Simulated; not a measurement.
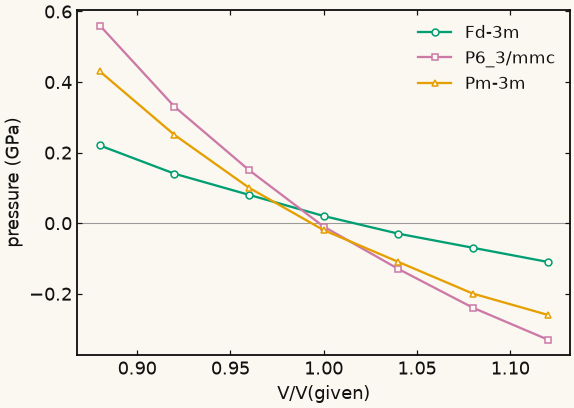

The picture above shows the pressure against V/V(given), with one curve for each structure, for Rb.

Calculation: plane-wave DFT, scalar-relativistic PAW made under PBE with cores redone for the functional, no dispersion; the given relaxed cell is scaled uniformly, energy at zero smearing counts from the unscaled cell, pressure at the given Fermi-Dirac smearing is positive in compression. Level: LDA, no spin polarisation.

wave cutoff 420 eV; smearing width 0.1 eV.

Settings that differ: Fd-3m: k mesh 7×7×7; P6_3/mmc: k mesh 9×9×3; Pm-3m: k mesh 8×8×8; V(given) differs: Fd-3m 117.59 Å³/atom, P6_3/mmc 78.08 Å³/atom, Pm-3m 84.88 Å³/atom.

Q: Order the curves by fitted bulk modulus, smallest first.

A: Fd-3m 1.28, Pm-3m 2.84, P6_3/mmc 3.55 GPa.

Q: For Fd-3m: what does the pressure do across the range?

A: It falls from 0.22 GPa at V/V(given) 0.88 to −0.11 GPa at 1.12, and changes sign near 1.02.

The computed values:

Fd-3m:
```csv
V/V(given),pressure (GPa)
0.88,0.22
0.92,0.14
0.96,0.08
1.00,0.02
1.04,-0.03
1.08,-0.07
1.12,-0.11
```

P6_3/mmc:
```csv
V/V(given),pressure (GPa)
0.88,0.56
0.92,0.33
0.96,0.15
1.00,-0.01
1.04,-0.13
1.08,-0.24
1.12,-0.33
```

Pm-3m:
```csv
V/V(given),pressure (GPa)
0.88,0.43
0.92,0.25
0.96,0.10
1.00,-0.02
1.04,-0.11
1.08,-0.20
1.12,-0.26
```

Cost: 21 timed runs behind this needed 0.39 to 9 s of wall time each (median 1.3 s), on 2 threads of various Intel Xeon processors. The hosts were shared, so the times are rough. The program was a development build.
